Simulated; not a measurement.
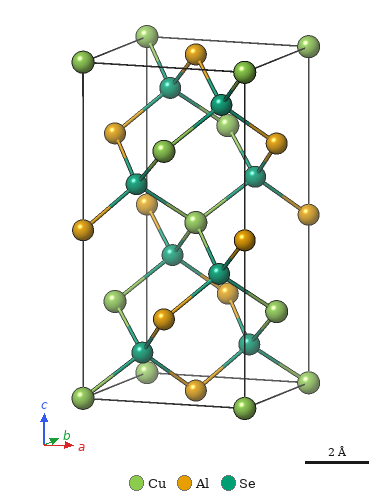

Crystal structure, ball-and-stick style, seen slightly off an axis. The conventional unit cell is outlined; an atom on or near a face, edge or corner is repeated at each equivalent position. Cell: a = 5.60 Å, b = 5.60 Å, c = 10.96 Å, α = 90.00°, β = 90.00°, γ = 90.00°.

The picture shows a generated cell, made by putting these elements into a known structure type (the compound may or may not exist in this form); the geometry isn't optimised. It was run through an electronic-structure code as a DFT input.

**Give a description of the structure.**

The solid is AlCuSe2. Space group: I-42d (No. 122). Lattice: body-centred tetragonal. Its structure type: chalcopyrite. The cell has 16 atoms, namely 4 Al, 4 Cu, 8 Se. Cu is coordinated by four Se in a tetrahedral arrangement at about 2.5 Å. Each Al has four Se in a tetrahedral arrangement at about 2.3 Å. The neighbours of Se are two Cu and two Al in a tetrahedral arrangement (about 2.5 Å to Cu, 2.3 Å to Al). The bonds build a three-dimensional framework.

Calculation details: DFT, PAW plane waves, r2SCAN; a 500 eV plane-wave basis, k-points about 0.25 Å⁻¹ apart, cold smearing of 0.021 eV, no spin polarisation.

**How large a gap does the method give, if there is one?**

A semiconductor at this level, with a gap of 1.76 eV on the k-mesh.

**How are the electrons shared out in a Bader analysis?**

Al +2.25 e; Cu +0.43 e; Se -1.34 e.

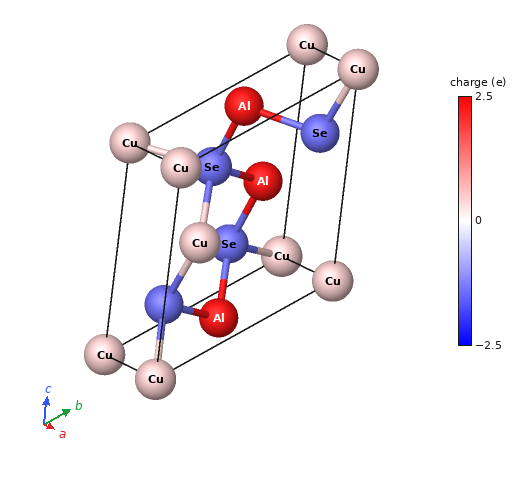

The atoms coloured by those charges. The run's cell of 8 atoms is drawn, so axes and origin can differ from the first picture.

**Is the structure relaxed at this level of theory?**

No. The largest force is 0.90 eV/Å, on Se. The pressure is 1.6 GPa, so the cell would expand.

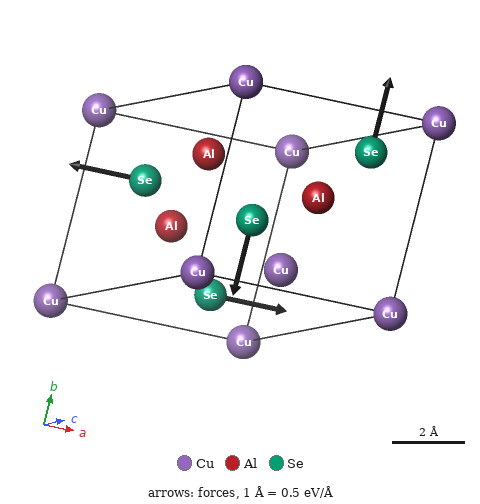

The forces as arrows. The run's cell of 8 atoms is drawn, so axes and origin can differ from the first picture.

The run behind this (8 atoms in its input) needed 1.7 min of wall time on one thread (processor not recorded). The program was a development build.
